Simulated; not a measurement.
## Electronic structure of HfF₄ in real space

Input file:

```
crystal:
  lattice:
    - [2.9949739229, 1.7291490006, 1.8453193732]
    - [-2.9949739229, 1.7291490006, 1.8453193732]
    - [0.0, -3.4582980012, 1.8453193732]
  atoms:
    - { symbol: Hf, position: [0.9107788665, 0.9107788665, 0.9107788665] }
    - { symbol: F, position: [0.5665697284, 0.5665697284, 0.5665697284] }
    - { symbol: F, position: [0.0304641123, 0.0304641123, 0.4607720712] }
    - { symbol: F, position: [0.4607720712, 0.0304641123, 0.0304641123] }
    - { symbol: F, position: [0.0304641123, 0.4607720712, 0.0304641123] }
basis:
  ecutwfc: 420
kpoints:
  mp_grid: { grid: [6, 6, 6] }
hamiltonian:
  xc: pbe
scf:
  occupations: { method: gaussian, width: 0.02 }
output:
  forces: true
  stress: true
  eigenvalues: true
  write_density: true
  write_potential: true
  elf: true
  volumetric_format: npy
relax:
  adjacent_minimum: "off"
  f_tol: 0.01
  max_steps: 30
  cell: { stress_tol: 0.1, fix: [volume] }
```

Command:

```sh
dft run input.yaml --threads 1 --pin off --max-ram 2560MiB --backend cpu --events-out ev --progress --plain --runs-dir out
```

Below, planes, directions and counts refer to the conventional cell (a = 5.98 Å, b = 5.98 Å, c = 5.55 Å, α = 90.00°, β = 90.00°, γ = 120.00°).

The fields are those of the relaxed geometry.

Space group R3m; a generated structure, not necessarily the stable one; changed on purpose from its base cell (volume × 0.88, shape and atoms relaxed); computed pressure about 14 GPa in this cell.

These are results of an electronic-structure code, DFT PBE, scalar-relativistic, plane waves, PAW, not measurements.

In a PAW calculation such maps are meaningful between the atoms, not at the nuclei.

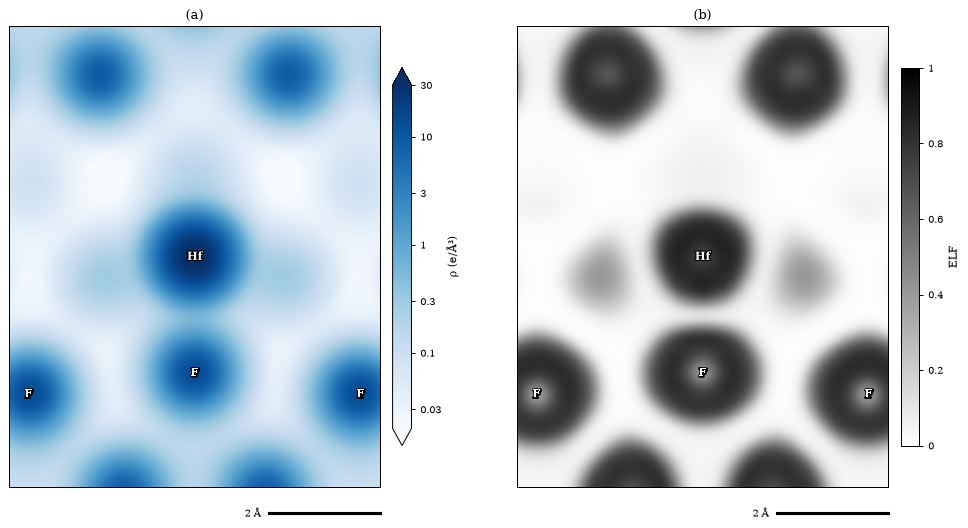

Figure 1. (a) valence electron density; (b) electron localisation function on the (011) plane of the conventional cell.

What do the fields say about this system?

- The plane passes through Hf and F nuclei.
- Atoms just off the plane (F, 0.3 Å away) can leave unmarked features too.
- Hf–F (2.10 Å): ρ at the midpoint is about 0.65 e/Å³; the ELF peaks at about 0.80 in the valence shell of F, 0.6 Å from its nucleus, and drops to about 0.10 between the two atoms; no localised pair shows between them.
- Between the atoms the lowest density in this plane is 0.01 e/Å³.
- The features right at Hf lie inside the PAW spheres, where the map follows smoothed inner orbitals and isn't to be read closely.

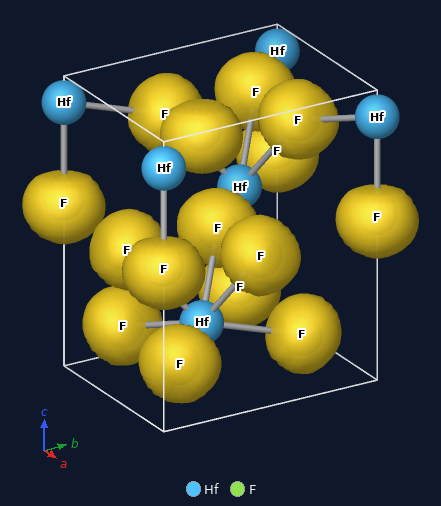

Figure 2. Isosurface of the ELF at 0.75 (yellow), seen slightly off an axis. Only the valence region is drawn (cores and ρ < 0.01 e/Å³ removed). Sticks mark near contacts.

Describe the localisation domains.

The ELF exceeds this value in twelve regions wrapped around F (the valence shell of each), counted in one cell of 15 atoms. Regions shared between cells count once.


Hf–F (1.92 Å): the ELF peaks at about 0.75 in the valence shell of F, 0.6 Å from its nucleus, and drops to about 0.20 between the two atoms; no shared electron pair shows on this line. Hf–F (2.01 Å): the ELF peaks at about 0.80 in the valence shell of F, 0.6 Å from its nucleus, and drops to about 0.15 between the two atoms: no localised pair shows between them.

Metal or insulator at this level of theory?

It is gapped, with a Kohn–Sham gap of 6.7 eV at the computed k-points, an upper bound to the gap of this method.

The PBE fixed-volume relaxation behind this (5 atoms in its input) took 46 s (wall time) on one thread of Arm Neoverse V2, with a peak memory of 0.37 GiB. The host was shared with other jobs. The program was a development build.
